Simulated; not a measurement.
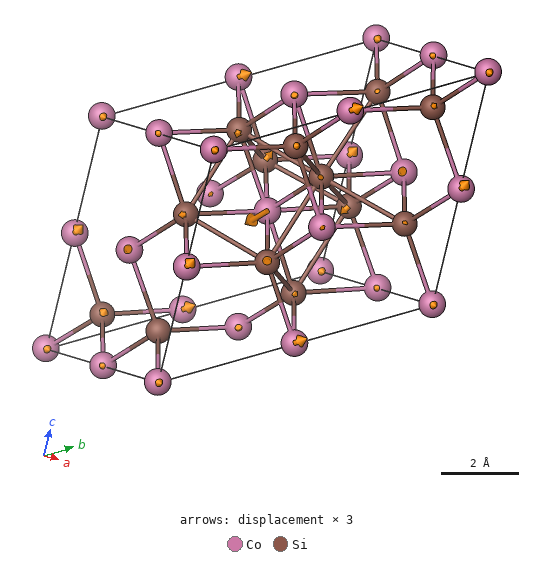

This is a relaxation of a crystal of Co8Si13 (a generated structure, set up in P1) (coarse preliminary run). The starting structure is drawn; orange arrows show the displacements (the part carried along by the change of the cell is left out), magnified 3 times.

The picture is a ball-and-stick view of the cell of the calculation, reduced to other axes (origin shifted), seen slightly off an axis. Lengths and directions refer to the drawn axes.

Case: 3 of 16 Si atoms taken out at random.

Level of theory: DFT PBE, scalar-relativistic, plane waves, PAW. (plane-wave cutoff 420 eV; k-point mesh 2 × 2 × 2; occupations gaussian; smearing width 0.1 eV; mesh shifted by (0.5, 0.5, 0.5); collinear spin; cell and atoms relaxed; force threshold 0.04 eV/Å; at most 50 steps)

### Atoms of which element are displaced furthest, and by how much?

Cobalt: up to 0.32 Å, against 0.11 Å for silicon.

### Describe the change and its energy.

The energy falls by 0.424 eV per cell of the calculation in 6 accepted moves (7 points after the start). Largest force component: 0.57 eV/Å at the start, 0.027 eV/Å at the end. Pressure: −4.27 GPa at the start and −0.05 GPa at the end. At 1 point the geometry stayed and the basis and grid were re-selected for the new cell (energy shift of 4.5 meV per cell of the calculation at most each time). The largest move relative to the cell is that of a Co atom, 0.32 Å along [−1 −1 −1]. Largest moves by element: Co 0.32 Å, Si 0.11 Å. Cell: a 7.580 → 7.364 Å (−2.8 %), b 7.580 → 7.446 Å (−1.8 %), c 7.580 → 7.449 Å (−1.7 %), α 60.0° → 60.9°, β 60.0° → 60.8°, γ 60.0° → 60.8°. Volume −4.5 %. Some distances before and after: Co–Si 2.269 → 2.487 Å, Si–Si 2.707 → 2.576 Å, Si–Si 2.724 → 2.608 Å, Si–Si 2.704 → 2.601 Å. Among the angles between lasting bonds that change: Si–Co–Si 110.5° → 107.2°, Si–Co–Si 72.1° → 68.9°, Si–Co–Si 112.0° → 108.8°. The space group (tolerance 0.01 Å) goes from P1 (No. 1) to Cm (No. 8). The program noted that the starting moments weren't kept. The run took 72 s on 4 threads of AMD EPYC 9R45 96-Core Processor (Zen 5), on a shared host, peak memory 1.2 GiB.

Limits of the set-up: the k-point mesh may be coarse for a cell with partly filled bands.
